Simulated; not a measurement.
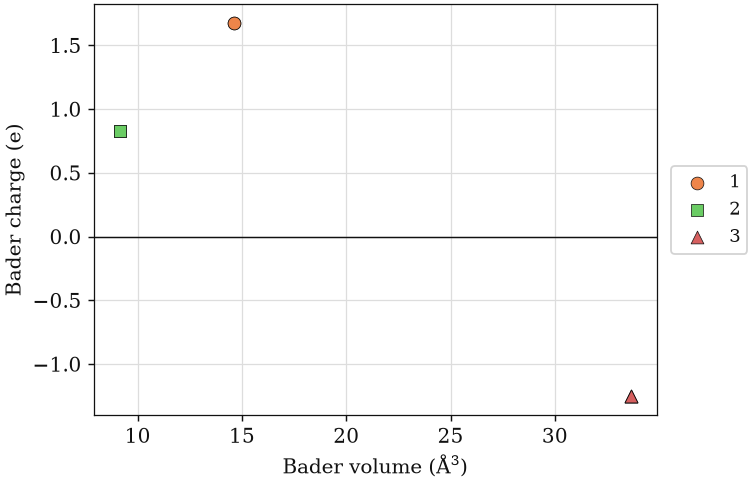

Bader charges of the atoms (positive: electrons lost), against the volumes of their basins.

System: NaYbSe2, space group R-3m (No. 166), 8 atoms in the cell, a structure borrowed from another compound; a = 6.86 Å, b = 3.96 Å, c = 7.08 Å, α = 90.00°, β = 108.86°, γ = 90.00°.

Level of theory: DFT with PBE, PAW plane waves, Ueff = 6.31 eV on Yb f, spin-polarised, 3×5×3 k mesh, 420 eV cutoff, Fermi-Dirac smearing of 0.1 eV.

Question: Which number is which element?

Answer: 1 is Yb; 2 is Na; 3 is Se. The Bader charges are Yb +1.67 e, Na +0.83 e and Se −1.25 e.

The structure was built from a prototype or by substitution, so it need not be a known phase. The atoms aren't at rest in this cell (largest force 0.5 eV/Å), so the relaxed material can differ. The cell is at 7 GPa in this functional. Spin-orbit coupling is left out, which matters for Yb.

Cost: the run behind this (8 atoms in its input) needed 3.7 min (wall time) on one thread of Intel Xeon Platinum 8375C (Ice Lake), with a peak memory of 1.7 GiB. The host was shared, so the time is rough. The program was a development build.
